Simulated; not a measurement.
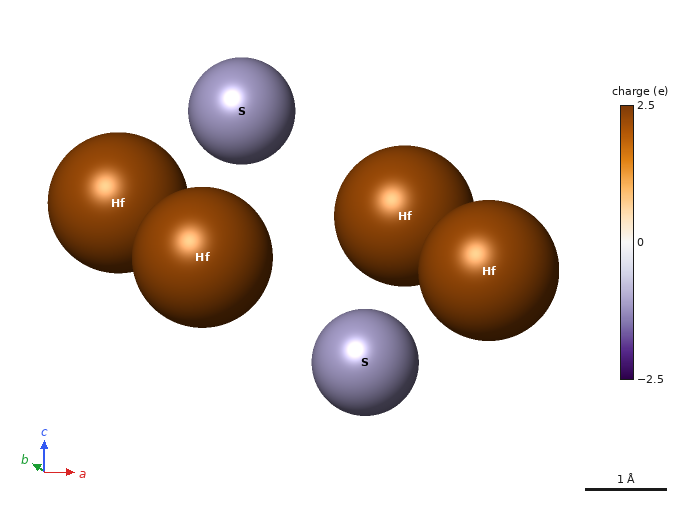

The figure gives a spheres-only picture of the atoms, viewed from the side at a slight tilt. The cell isn't outlined and the vacuum is left out. The atoms of this HfS₂ cell are coloured by their Bader charge.

Method used: DFT r2SCAN, scalar-relativistic, plane waves, PAW. It ran with plane-wave cutoff 500 eV, a 12×12×1 sampling of the Brillouin zone, Gaussian smearing of 0.02 eV, no spin polarisation.

Which element is the most positive, and which the most negative?

Most positive: Hf; most negative: S. Charges: about Hf +2.3 e; S -1.1 e.

Starting structure: a structure type filled with these elements by a generator (whether the compound takes this form wasn't checked). Earlier steps of the study may have refined or changed the cell and positions. The program was used for an electronic-structure calculation on it.

The r2SCAN single point behind this (3 atoms in its input) needed 90 s (wall time) on one thread of Arm Neoverse V2, with a peak memory of 1.2 GiB. The host was shared, and the program was a development build.
